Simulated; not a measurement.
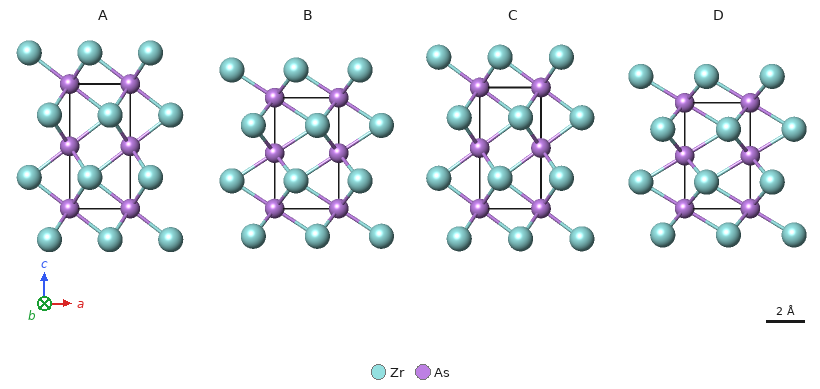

4 geometries from one relaxation of a crystal of ZrAs (built on the antiNiAs type), in shuffled order. Style: ball-and-stick. Shown: the cell of the calculation, along the b axis.

Method: DFT PBE, scalar-relativistic, plane waves, PAW. Set-up: plane-wave cutoff 420 eV; k-point mesh 10 × 10 × 6; occupations gaussian; smearing width 0.05 eV; no spin polarisation; cell and atoms relaxed; force threshold 0.01 eV/Å; at most 60 steps.

Order the frames from highest to lowest energy.

Answer. D, B, C, A. They are steps 0, 1, 3, 9, at +168 meV per atom, +106 meV per atom, +9.0 meV per atom relative to the last. Over 7 accepted moves (9 points after the start) the energy falls by 168 meV per atom. All forces vanish by symmetry, so only the cell relaxes. Pressure: −0.02 GPa at the start and 0.00 GPa at the end. The SCF was repeated twice at an unchanged geometry on a basis and grid sized afresh for the cell, which shifted the energy by 2.5 meV per atom at most. The atoms keep their places relative to the cell (all moves are under 0.005 Å). The drawn cell changes as follows: a = b 4.078 → 3.765 Å (−7.7 %), c 5.684 → 6.696 Å (+17.8 %); the volume changes by +0.4 %. Among the contacts that change: As–As 2.842 → 3.348 Å, As–Zr 2.750 → 2.743 Å. Bond angles that change, for instance: As–Zr–As 62.2° → 75.2°, Zr–As–Zr 95.7° → 86.6°, As–Zr–As 95.7° → 86.6°. The space group stays P6_3/mmc (No. 194).

Timing: the PBE cell relaxation behind this (4 atoms in its input) took 47 s of wall time on 2 threads of Arm Neoverse V2, with a peak memory of 0.44 GiB. The command was `dft run input.yaml --threads 2 --pin off --max-ram 2662MiB --backend cpu --events-out ev --progress --plain --runs-dir out`. The host was shared, so the time is rough. The program was a development build.
